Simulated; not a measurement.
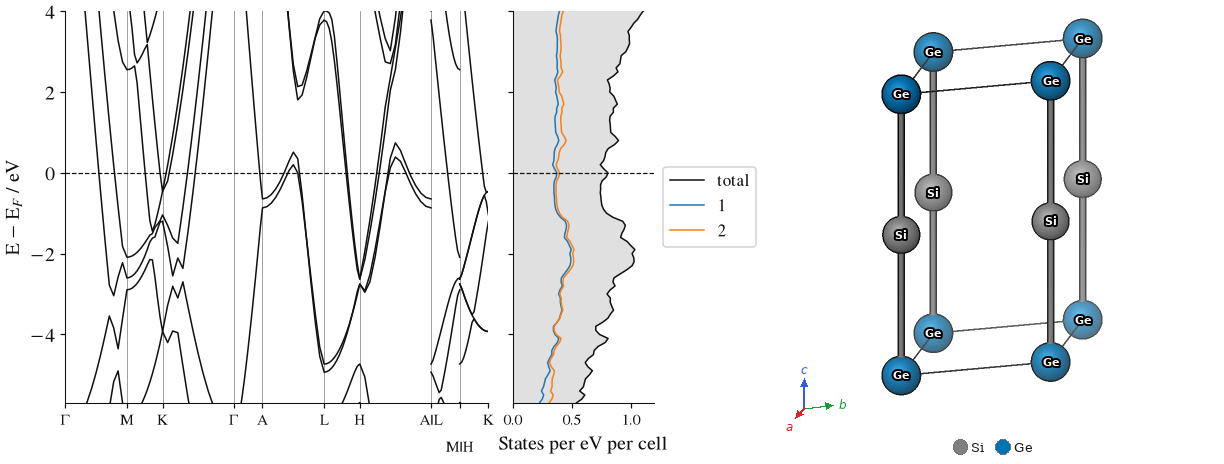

Band structure and density of states, beside the structure. Energies are counted from the Fermi level. The partial curves are projected on Löwdin-orthogonalised atomic shells.

Structure: SiGe, space group P6/mmm (No. 191), 2 atoms in the cell.

Computed with an electronic-structure code: DFT PBE, scalar-relativistic, plane waves, PAW, no spin polarisation, 24×24×12 k mesh, 420 eV cutoff, Gaussian smearing of 0.1 eV.

The numbered curves are projections. Which is which? The candidates: Ge, Si.

Answer. 1 is Ge; 2 is Si.

Does this material conduct, going by its bands?

Answer. A metal: 5 bands cross the Fermi level along this path.

The structure is an invented one, so it need not be a known or stable phase.

Run time: the PBE single point behind this (2 atoms in its input) needed 24 s on one thread of Intel Xeon Platinum 8488C (Sapphire Rapids), with a peak memory of 0.56 GiB. The host was shared, so the time is rough. The program was a development build.
